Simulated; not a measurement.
System: TaGe$_{2}$.

Input file:

```
crystal:
  lattice:
    - [-1.6999776165, 1.6999776165, 4.2715599458]
    - [1.6999776165, -1.6999776165, 4.2715599458]
    - [1.6999776165, 1.6999776165, -4.2715599458]
  atoms:
    - { symbol: Ta, position: [0.0, 0.0, 0.0] }
    - { symbol: Ge, position: [0.3364575759, 0.3364575759, 0.0] }
    - { symbol: Ge, position: [0.6635424241, 0.6635424241, 0.0] }
basis:
  ecutwfc: 420
kpoints:
  mp_grid: { grid: [14, 14, 14] }
hamiltonian:
  xc: pbe
scf:
  occupations: { method: gaussian, width: 0.1 }
output:
  forces: true
  stress: true
  eigenvalues: true
  write_density: true
  write_potential: true
  elf: true
  volumetric_format: npy
relax:
  adjacent_minimum: "off"
  f_tol: 0.01
  max_steps: 80
  cell: { stress_tol: 0.05 }
```

Run with:

```sh
dft run input.yaml --threads 1 --pin off --max-ram 2560MiB --backend cpu --events-out ev --progress --plain --runs-dir out
```

Below, planes, directions and counts refer to the conventional cell (a = 3.40 Å, b = 3.40 Å, c = 8.54 Å, α = 90.00°, β = 90.00°, γ = 90.00°).

Space group I4/mmm; a generated structure, not necessarily the stable one; computed without spin polarisation.

Method: DFT PBE, scalar-relativistic, plane waves, PAW.

Q: What will maps of the valence pseudo-density and electron localisation function show?

A: Ta–Ge (2.87 Å): the density is about 0.29 e/Å³ at the midpoint; the ELF is about 0.45 at the midpoint.

Q: Does the calculation make it a metal, or give it a gap?

A: It has no gap at the Fermi level in this calculation.

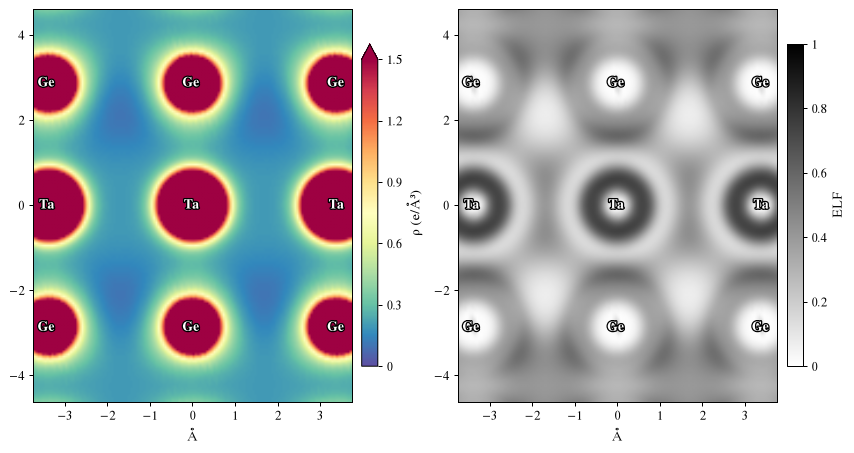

Computed valence pseudo-density and electron localisation function on the (010) plane of the conventional cell, in this order. 

The density is the valence pseudo-density of a PAW calculation; it isn't the true density close to the nuclei.

Timing: the PBE cell relaxation behind this (3 atoms in its input) needed 65 s on one thread of Arm Neoverse V2, with a peak memory of 0.55 GiB. The host was shared, and the program was a development build.
